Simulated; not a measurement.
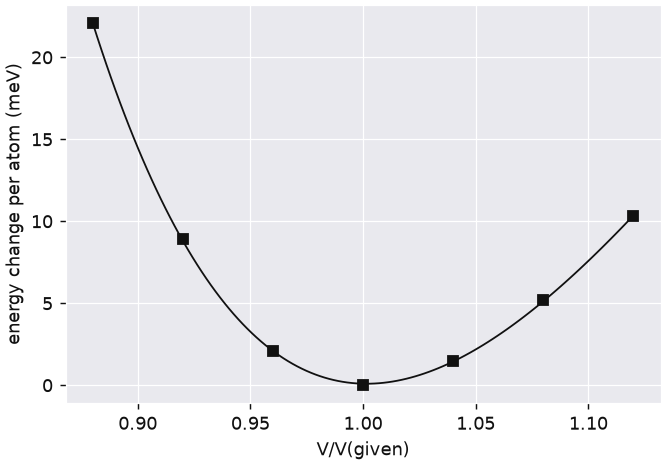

The picture above shows the energy change per atom against V/V(given).

How it was computed, with an electronic-structure code: plane-wave DFT, scalar-relativistic PAW made under PBE with cores redone for the functional, no dispersion; the given relaxed cell is scaled uniformly, energy at zero smearing counts from the unscaled cell, pressure at the given Fermi-Dirac smearing is positive in compression. Level: revPBE, no spin polarisation.

**For which of these solids was it computed?**
A. Zn, Fd-3m (No. 227), 26.1 Å³/atom
B. Na, Pm-3m (No. 221), 42.3 Å³/atom
C. Cd, Fd-3m (No. 227), 40.5 Å³/atom
D. Bi, Im-3m (No. 229), 32.3 Å³/atom

C, Cd: energy change per atom from 0.00 meV to 22.07 meV, V0 40.6 Å³/atom, B0 8.11 GPa. The others give: Bi, energy change per atom from 0.00 meV to 78.62 meV, V0 32.07 Å³/atom, B0 48.6 GPa; Na, energy change per atom from 0.00 meV to 11.88 meV, V0 42.15 Å³/atom, B0 5.54 GPa; Zn, energy change per atom from 0.00 meV to 30.22 meV, V0 26.06 Å³/atom, B0 19.9 GPa.

Timing: 28 timed runs behind this (revPBE equation of state) needed 0.57 to 2.5 s of wall time each (median 1.3 s), on 2 threads of Arm Neoverse V1. The hosts were shared with other jobs. The program was a development build.
